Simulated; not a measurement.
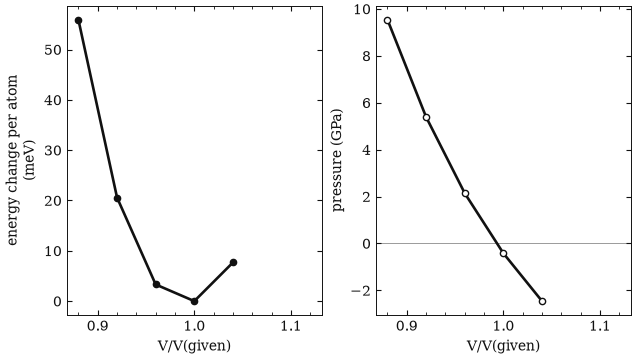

The figure shows the energy change per atom and pressure against V/V(given) for Ge, space group Im-3m (No. 229).

Cell as given: a = 2.946 Å, b = 2.946 Å, c = 2.946 Å, α = 109.47°, β = 109.47°, γ = 109.47°; 1 atom.

Calculation: plane-wave DFT, scalar-relativistic PAW made under PBE with cores redone for the functional, no dispersion; the given relaxed cell is scaled uniformly, energy at zero smearing counts from the unscaled cell, pressure at the given Fermi-Dirac smearing is positive in compression. Level: revPBE, no spin polarisation.

```json
{"setting": "wave cutoff", "value": "420 eV"}
{"setting": "smearing width", "value": "0.1 eV"}
{"setting": "k mesh", "value": "15×15×15"}
```

V(given) is 19.69 Å³/atom.

The points at V/V(given) 1.08 and 1.12 are left out of the plot. What values does the calculation give there?

```tsv
V/V(given)	energy change per atom (meV)	pressure (GPa)
1.08	24.24	-4.12
1.12	48.04	-5.45
```

Time and hardware: 7 timed runs behind this (revPBE equation of state) needed 0.61 to 1.1 s of wall time each (median 0.79 s), on 2 threads (processor not recorded). The program was a development build.
